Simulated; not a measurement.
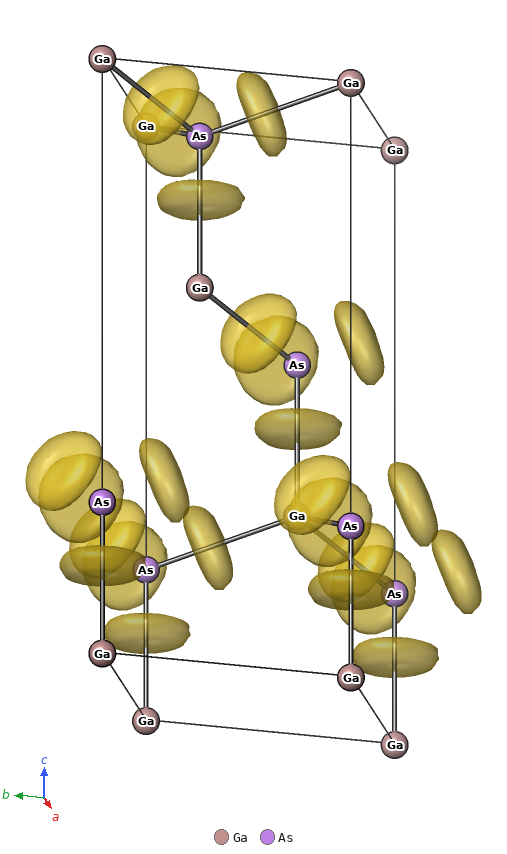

*GaAs. Isosurface of the electron localisation function at 0.7 (yellow), seen at an oblique angle. Only the valence region is drawn (cores and ρ < 0.01 e/Å³ removed). Sticks mark near contacts.*

Space group R3m; started from the zincblende prototype, which need not be the ambient phase; changed on purpose from its base cell (epitaxial 111 strain +4.0%); computed pressure about −4 GPa in this cell.

All numbers below come from an electronic-structure code, DFT, r2SCAN, plane waves, PAW.

What do the ELF domains correspond to?

Answer. At this value the surface marks out twelve regions between bonded As–Ga atoms (shared pairs), counted in one cell of 6 atoms. Any copies at cell faces, edges or corners count once.

Values along some short contacts:
Ga–As (2.46 Å): the ELF peaks at about 0.80 between the atoms: localised, covalent bonding. Ga–As (2.52 Å): the ELF peaks at about 0.80 between the atoms: localised, covalent bonding.

The r2SCAN single point behind this (2 atoms in its input) took 5.1 s of wall time on 2 threads of AMD EPYC 7R13 (Zen 3), with a peak memory of 0.65 GiB. The host was shared with other jobs. The program was a development build.
